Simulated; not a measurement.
System: zincblende LiH, space group F-43m (No. 216), 2 atoms in the primitive cell, relaxed with r2SCAN; unstrained, cubic a = 4.290 Å. All lengths are scaled by the strain listed; symmetry fixes the atoms. Points keep the names and reduced coordinates of the unstrained primitive cell. Level of theory: PBE, built-in PAW set, no spin polarisation, no spin-orbit coupling, 10×10×10 k mesh, 420 eV cutoff, Fermi-Dirac smearing of 0.02 eV.

At 0 % the lowest conduction levels at the points plotted lie 4.19 eV (L), 5.60 eV (U), 6.36 eV (W) and 13.06 eV (Γ) above the valence top at W.

**How does each level move from −3.45 % to +4 %?**

L falls by 0.32 eV, U falls by 0.29 eV, W falls by 0.42 eV and Γ falls by 2.05 eV. Straight lines through the points have slopes of −43 at L, −38 at U, −56 at W and −274 at Γ (meV for each 1 % of strain). The points bend away from straight lines by up to 0.03 eV, so these are means over the range. The lowest is the one at L, over the whole range, so among these points the gap stays indirect.

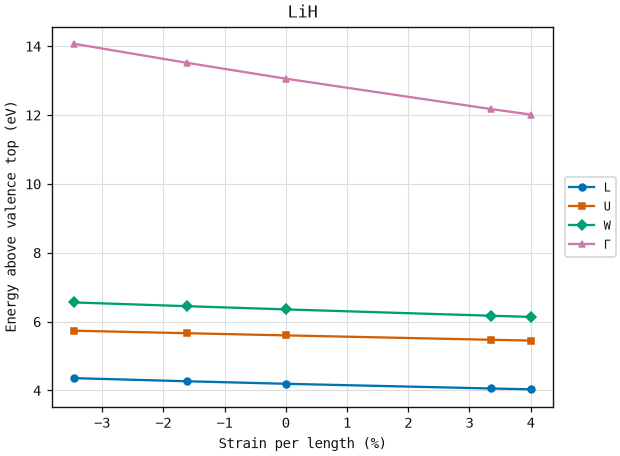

Lowest conduction level at each named k point, counted from the valence-band top at W. The names follow the standardised cell of this lattice; in reduced coordinates of the cell that was run, L is (0, 0, 0.5), U is (−0.375, −0.375, 0.25) and W is (−0.5, −0.25, 0.25).

| strain | L (eV) | U (eV) | W (eV) | Γ (eV) |
| --- | --- | --- | --- | --- |
| −3.45 % | 4.36 | 5.74 | 6.56 | 14.07 |
| −1.61 % | 4.27 | 5.66 | 6.45 | 13.52 |
| 0 % | 4.19 | 5.60 | 6.36 | 13.06 |
| +3.35 % | 4.06 | 5.47 | 6.17 | 12.18 |
| +4 % | 4.04 | 5.45 | 6.14 | 12.02 |

LDA, GGA and most meta-GGA functionals understate gaps. The usual form of LiH is rocksalt.

Run times: 5 timed runs behind this (PBE single point; inputs of 2 atoms) needed 0.31 to 0.72 s of wall time each (median 0.33 s), on 4 threads of Arm Neoverse V2 (where recorded). Launch command of the longest: `dft run input.yaml --threads 4 --pin off --max-ram 3686MiB --backend cpu --events-out ev --progress --plain --runs-dir out`. Some hosts were shared with other jobs. The program was a development build.
